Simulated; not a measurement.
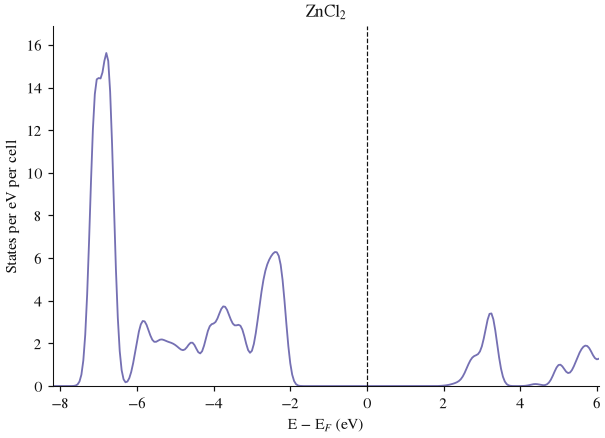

Density of states. Energies are counted from the Fermi level. The curve is built from the levels of the k mesh with Gaussians 0.3 eV wide, which also blur the band edges.

The material is ZnCl2, space group R-3m, 3 atoms in the cell, CdCl2 (3R octahedral) bulk type, hydrostatic strain +1.5%.

Computed with an electronic-structure code: DFT, PBE, plane waves, PAW, no spin polarisation, 8×8×8 k mesh, 420 eV cutoff.

Is there a gap at the Fermi level, and how wide?

There is a gap; over the k points computed it is 4.20 eV (indirect; the smallest direct gap is 4.30 eV).

Where is the tallest peak of the filled states in the window?

Within the window shown, the tallest peak of the filled states lies 4.7 eV under the valence-band top, at about 16 states per eV and cell.

How wide is the upper valence band?

The upper group of valence states starts about 5.2 eV under the valence-band top (which lies at −2.1 eV on this axis), with a gap beneath it; it holds about 22 electrons a cell.

Run time: the PBE single point behind this (3 atoms in its input) took 3.2 s (wall time) on 4 threads (processor not recorded). The command was `dft run input.yaml --threads 4 --pin off --max-ram 3686MiB --backend cpu --events-out ev --progress --plain --runs-dir out`. The program was a development build.
